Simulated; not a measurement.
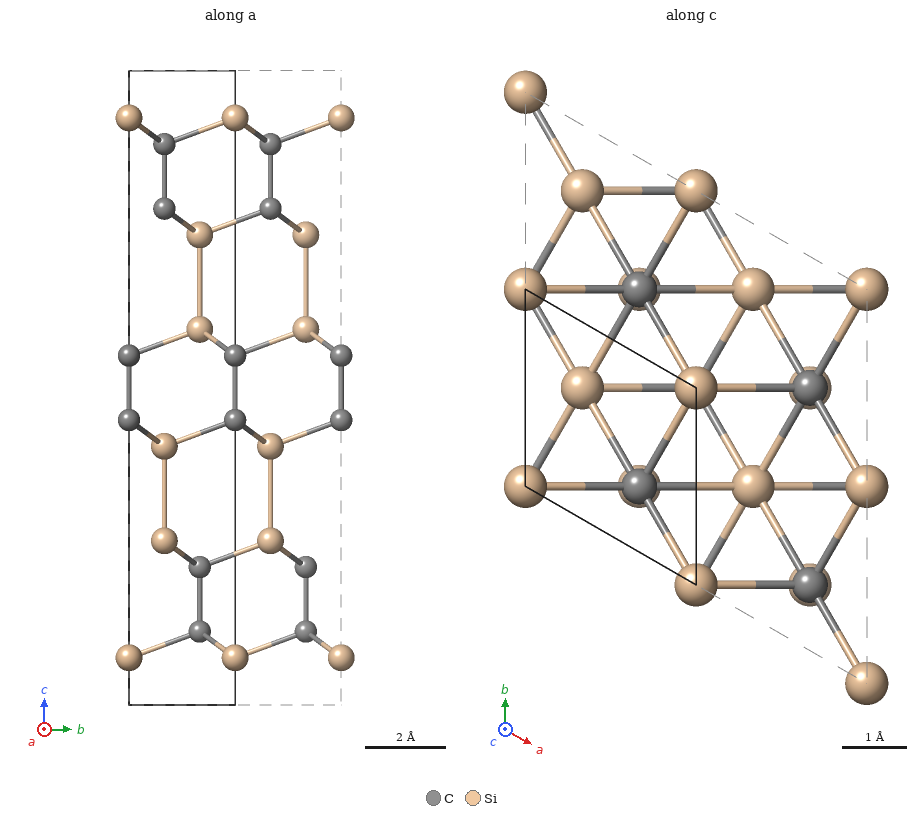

Ball-and-stick model, viewed along the a axis and along the c axis. One conventional unit cell is drawn solid; the view covers 2×2×1 cells.

SiC, space group R-3m (No. 166), a = 3.08 Å, b = 3.08 Å, c = 15.96 Å, α = 90.00°, β = 90.00°, γ = 120.00°.

The numbers come from difference of finished runs, DFT, PBE0, plane waves, PAW, using a plane-wave cutoff of 420 eV.

Metal or not?

Answer. A semiconductor at this level, with a gap of 1.97 eV.

The cell started as a structure type filled with these elements by a generator (whether the compound takes this form wasn't checked). Earlier steps of the study may have refined or changed the cell and positions. The program was used for an electronic-structure calculation on it.
